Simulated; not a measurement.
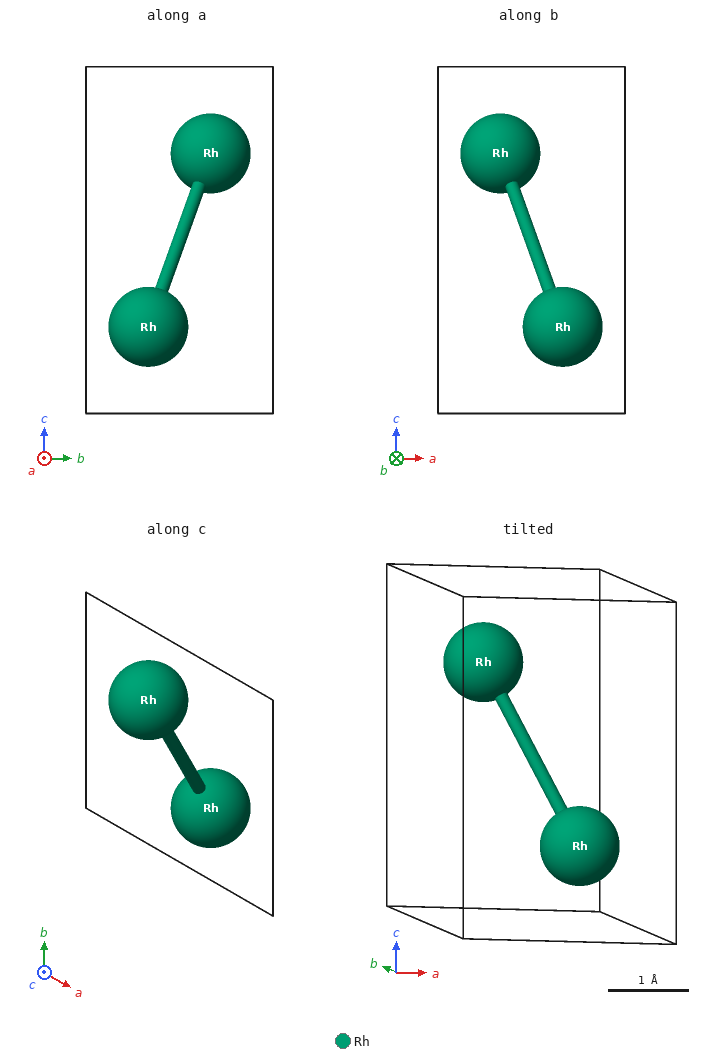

Crystal structure, ball-and-stick style, seen along the a axis, along the b axis, along the c axis and slightly off an axis. One conventional unit cell is framed, with atoms on its boundary repeated.

Lattice parameters: a = 2.705 Å, b = 2.705 Å, c = 4.344 Å, α = 90.00°, β = 90.00°, γ = 120.00°. Put a along x and b in the xy plane.

### Convert the drawing into a POSCAR file.

```
Rh
1.0
     2.705    0.000    0.000
    -1.352    2.343    0.000
     0.000    0.000    4.344
Rh
2
Direct
  0.3333 0.6667 0.7500
  0.6667 0.3333 0.2500
```

The model was built from a structure type filled with this element by a generator (whether the element takes this form wasn't checked). It was relaxed at fixed volume with DFT r2SCAN, scalar-relativistic, plane waves, PAW.

The r2SCAN fixed-volume relaxation behind this (2 atoms in its input) took 8.2 s of wall time on 2 threads (processor not recorded). The program was a development build.
